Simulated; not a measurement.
```xyz
9
Lattice="-1.5386 2.6650 0.0000 3.0772 0.0000 0.0000 0.0000 0.0000 -11.5732" Properties=species:S:1:pos:R:3 pbc="T T T"
Mo    0.0000    0.0000  -11.4816
Mo    1.5386    0.8883   -7.6239
Mo    0.0000    1.7766   -3.7660
N     0.0000    0.0000   -8.8157
N     1.5386    0.8883   -4.9580
N     0.0000    1.7766   -1.1003
N     0.0000    1.7766  -10.6418
N     0.0000    0.0000   -6.7840
N     1.5386    0.8883   -2.9263
```

Space group R3m; computed without spin polarisation.

Computed with DFT r2SCAN+D3(BJ), scalar-relativistic, plane waves, PAW.

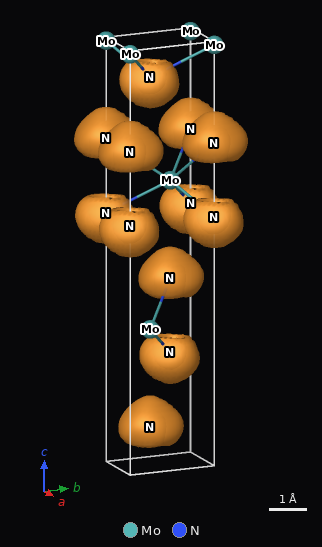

MoN$_{2}$. Isosurface of the electron localisation function at 0.75 (orange), seen slightly off an axis. Core shells and regions of very low density are left out. Sticks mark near contacts.

In a PAW calculation such maps are meaningful between the atoms, not at the nuclei.

What do the ELF domains correspond to?

Answer. At this value the surface marks out six regions wrapped around N (the valence shell of each), counted in one cell of 9 atoms. Regions shared between cells count once. Along the contacts the grid gives the following. Mo–N (1.97 Å): the ELF peaks at about 0.80 in the valence shell of N, 0.6 Å from its nucleus, and drops to about 0.35 between the two atoms. Mo–N (2.14 Å): the ELF peaks at about 0.85 in the valence shell of N, 0.6 Å from its nucleus, and is about 0.30 at the midpoint.

Does the calculation give a band gap?

Answer. It has no gap at the Fermi level in this calculation; for some compounds with open d or f shells that is a failure of the functional, or of the magnetic order tried, and not a property.

A run of the r2SCAN+D3(BJ) cell relaxation behind this (3 atoms in its input) took 67 s on 2 threads of Intel Xeon 6975P-C (Granite Rapids), with a peak memory of 0.88 GiB. Launch command: `dft run input.yaml --threads 2 --pin off --max-ram 5120MiB --backend cpu --events-out ev --progress --plain --runs-dir out`. The host was shared, and the program was a development build.
